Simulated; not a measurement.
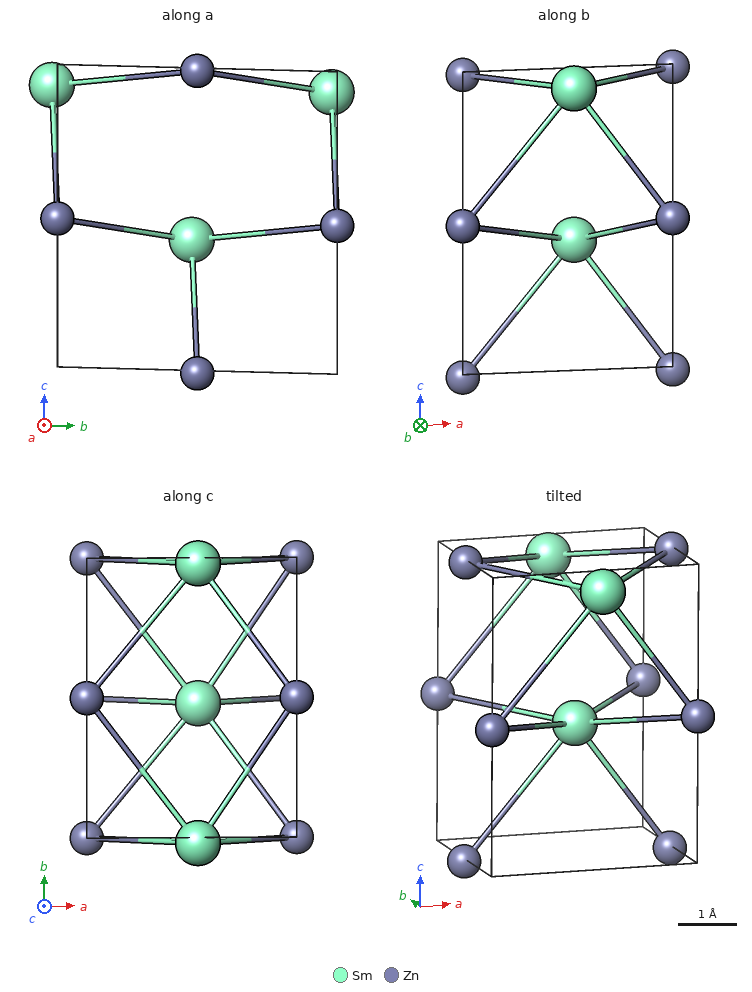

Crystal structure, ball-and-stick style, seen along the a axis, along the b axis, along the c axis and slightly off an axis. Atoms at the boundary of the drawn cell (a repeat of the simulation cell) (the box) are drawn once for each face, edge or corner they touch.

Lattice parameters: a = 3.671 Å, b = 4.890 Å, c = 5.290 Å, α = 91.49°, β = 87.78°, γ = 89.76°. Put a along x and b in the xy plane.

Question: Give the structure in the form of a POSCAR file, with free fractional coordinates to two decimals.

Answer:
```
Sm Zn
1.0
     3.671    0.000    0.000
     0.021    4.890    0.000
     0.205   -0.138    5.284
Sm Zn
2 2
Direct
  0.53 0.98 0.93
  0.53 0.48 0.43
  0.00 0.50 0.99
  0.00 0.00 0.49
```

Shown is a known structure type with the cell strained and the atoms shaken on purpose, as it stood before any relaxation. It was run through an electronic-structure code as a DFT input.

At this level of theory the cell isn't at rest (force components up to 0.8 eV/Å), so its distances can differ from those at equilibrium, the more so the softer the solid.

The run behind this (2 atoms in its input) took 24 s (wall time) on one thread (processor not recorded). The program was a development build.
